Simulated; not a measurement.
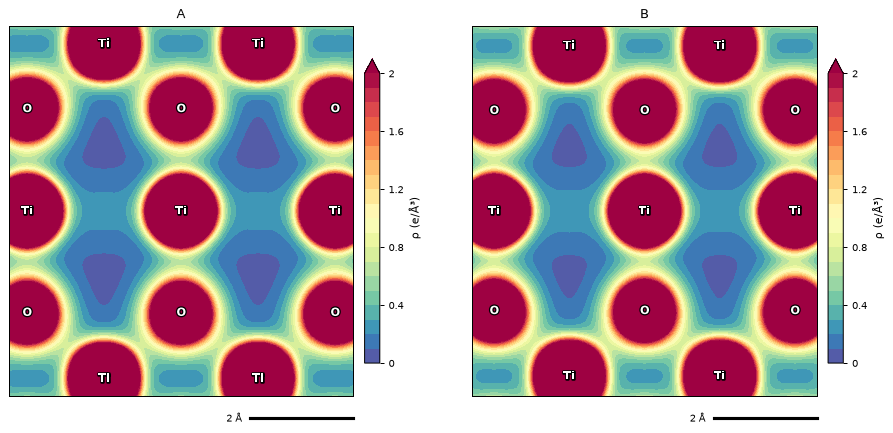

TiO2. The valence charge density (pseudo) of two cells that differ in size and shape, on the (11̄0) plane of each (indices in the axes of the calculation cell), at one length scale and on one colour scale: A has 10.5 Å³ an atom and B 10.0.

Theory: DFT, PBE, plane-wave PAW, default files, scalar-relativistic.

The larger cell:

```yaml
crystal:
  lattice:
    - [4.59400, 0.00000, 0.00000]
    - [0.00000, 4.59400, 0.00000]
    - [0.00000, 0.00000, 2.98859]
  atoms:
    - { symbol: Ti, position: [0.00000, 0.00000, 0.00000] }
    - { symbol: Ti, position: [0.50000, 0.50000, 0.50000] }
    - { symbol: O, position: [0.30443, 0.30443, 0.00000] }
    - { symbol: O, position: [0.19557, 0.80443, 0.50000] }
    - { symbol: O, position: [0.69557, 0.69557, 0.00000] }
    - { symbol: O, position: [0.80443, 0.19557, 0.50000] }
```

The smaller cell: a = 4.532 Å, b = 4.532 Å, c = 2.919 Å, α = 90.00°, β = 90.00°, γ = 90.00°.

Q: What does the compression do to the bonding and the properties?

A: From the larger cell to the smaller, one Ti–O contact goes from 1.98 to 1.94 Å, and the density at its midpoint from 0.66 to 0.72 e/Å³; the pressure goes from 2.1 to 15 GPa; the Kohn–Sham gap goes from 1.8 eV to 1.9 eV.

Of two timed runs behind this (inputs of 6 atoms), the shorter needed 11 s of wall time and the longer 14 s, on one thread of Intel Xeon 6975P-C (Granite Rapids). Launch command: `dft run input.yaml --threads 1 --pin off --max-ram 3072MiB --backend cpu --events-out ev --progress --plain --runs-dir out`. The hosts were shared, and the program was a development build.
